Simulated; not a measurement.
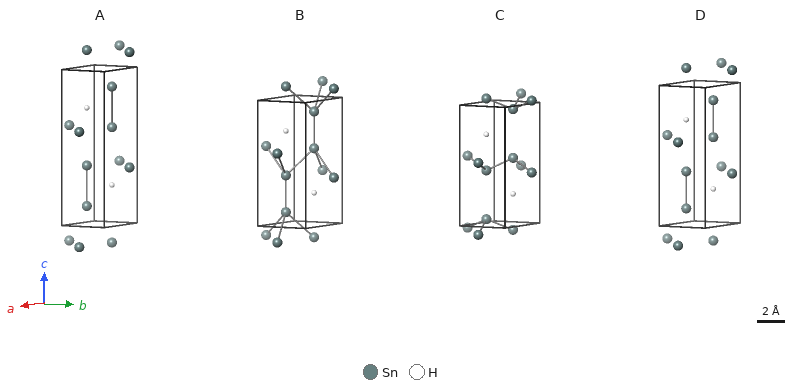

4 geometries from one relaxation of a crystal of Sn$_{2}$H (a generated structure, set up in P6_3/mmc) (coarse preliminary run), in shuffled order. A ball-and-stick model of the cell of the calculation, seen from a free direction.

Theory: DFT PBE, scalar-relativistic, plane waves, PAW. (plane-wave cutoff 420 eV; k-point mesh 6 × 6 × 2; occupations gaussian; smearing width 0.1 eV; no spin polarisation; cell and atoms relaxed; force threshold 0.04 eV/Å; at most 70 steps)

> Order the frames from highest to lowest energy.

C, B, D, A. They are steps 0, 4, 8, 17, at +2315 meV per atom, +184 meV per atom, +96.7 meV per atom relative to the last. The largest moves relative to the cell, 0.86 Å, are those of Sn atoms. H stays in place. The volume changes by +14.1 %, with a = b 3.615 → 3.398 Å (−6.0 %), c 9.299 → 12.015 Å (+29.2 %). Some distances before and after: Sn–Sn 2.270 → 3.483 Å, Sn–Sn 3.758 → 3.129 Å. New near contacts form: Sn–Sn (3.76 → 3.13 Å). Near contacts open: Sn–Sn (2.27 → 3.48 Å). The space group stays P6_3/mmc (No. 194). The energy falls by 2315 meV per atom in 14 accepted moves (17 points after the start). Largest force component: 10 eV/Å at the start, 0.029 eV/Å at the end. The pressure goes from 64.41 to −0.02 GPa. The line search rejected the trial step at point 11 of the run, counted from 0. At 2 points the geometry stayed and the basis and grid were re-selected for the new cell (energy shift of 12.6 meV per atom at most each time). The run took 74 s on 1 thread of Intel(R) Xeon(R) Processor @ 2.70GHz, on a shared host, peak memory 0.41 GiB.
